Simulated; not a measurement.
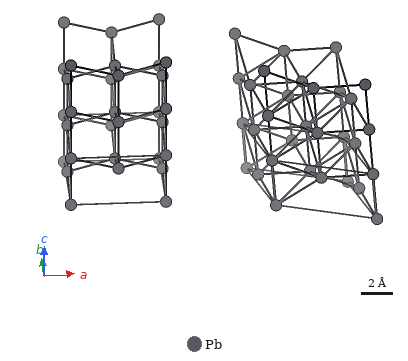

Two geometries of a crystal of Pb (a generated structure, set up in I4_1/amd), drawn at one scale. One is the start of a relaxation, the other its converged end. Style: ball-and-stick. Shown: the conventional cell (2 times the calculation's cell), repeated 1 × 1 × 3 with one cell outlined, from a free direction. Lengths and directions refer to the drawn axes.

Method: DFT, PBE, plane waves (420 eV) with PAW, scalar-relativistic. Set-up: plane-wave cutoff 420 eV; k-point mesh 11 × 11 × 7; occupations fermi dirac; smearing width 0.1 eV; no spin polarisation; cell and atoms relaxed; force threshold 0.01 eV/Å; at most 60 steps.

Q: Which geometry has the lower energy?

A: The right one is the relaxed one. Phase: beta-Sn type. The largest moves relative to the cell, 0.098 Å, are those of Pb atoms. Cell: a = b 6.156 → 6.611 Å (+7.4 %), c 3.361 → 3.414 Å (+1.6 %), α 90.0° → 97.9°, β 90.0° → 97.9°, γ 90.0° → 114.4°. Volume +3.1 %. Near-neighbour distances that change, for instance: Pb–Pb 4.666 → 3.551 Å, Pb–Pb 3.191 → 3.465 Å, Pb–Pb 3.979 → 3.755 Å, Pb–Pb 3.191 → 3.374 Å. Bond angles that change, for instance: Pb–Pb–Pb 94.0° → 61.7°, Pb–Pb–Pb 94.0° → 116.5°, Pb–Pb–Pb 94.0° → 80.1°. The space group (tolerance 0.01 Å) goes from I4_1/amd (No. 141) to C2/c (No. 15). After 21 accepted moves (25 points after the start) the energy has fallen by 87.7 meV per atom. Largest force component: 0.0048 eV/Å at the start, 0.00085 eV/Å at the end. Pressure: 1.86 GPa at the start and 0.00 GPa at the end. The line search rejected the trial steps at points 9, 22 of the run, counted from 0. The SCF was repeated twice at an unchanged geometry on a basis and grid sized afresh for the cell, which shifted the energy by 7.8 meV per atom at most. The run took 8.7 min on 1 thread of Intel(R) Xeon(R) Platinum 8259CL CPU @ 2.50GHz (Skylake/Cascade Lake), on a shared host, peak memory 0.74 GiB.
